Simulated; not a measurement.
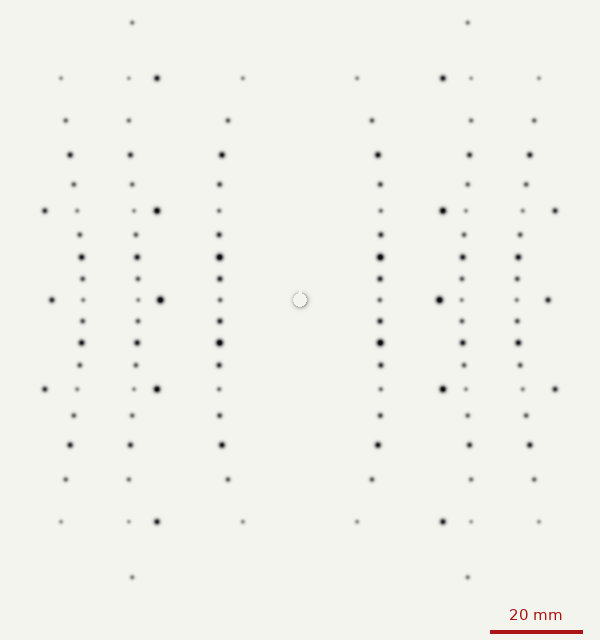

Simulated X-ray rotation photograph: Mo Kα radiation (λ = 0.7107 Å), cylindrical film of radius 57.3 mm unrolled, rotation axis vertical and normal to the beam, kinematic intensities without Lorentz or polarisation factors, the film spanning ±63° about the beam; spots down to d = 0.69 Å.

### What lattice repeat along the rotation axis do the layer lines give?

The first layer line lies 4.7 mm from the equator, so tan ν = 0.081, sin ν = 0.081 and the period is λ/sin ν = 8.78 Å. Further lines follow at 9.4, 14.3, 19.6, 25.4, 31.8, 39.4, 48.7, 60.9 mm.

The crystal is Rh, space group P6_3/mmc (No. 194), a = 2.689 Å, c = 8.781 Å (hexagonal axes). Structure: coordinates from a relaxation with DFT, r2SCAN, plane waves (500 eV) with PAW, scalar-relativistic; the starting structure was generated, so it need not be a known form of this composition.

### About which axis was it rotated?

About [001], whose length in the conventional cell is 8.781 Å.

A run of the r2SCAN relaxation behind this (4 atoms in its input) took 1.9 min of wall time on 2 threads of Arm Neoverse V2, with a peak memory of 0.64 GiB. The host was shared with other jobs. The program was a development build.
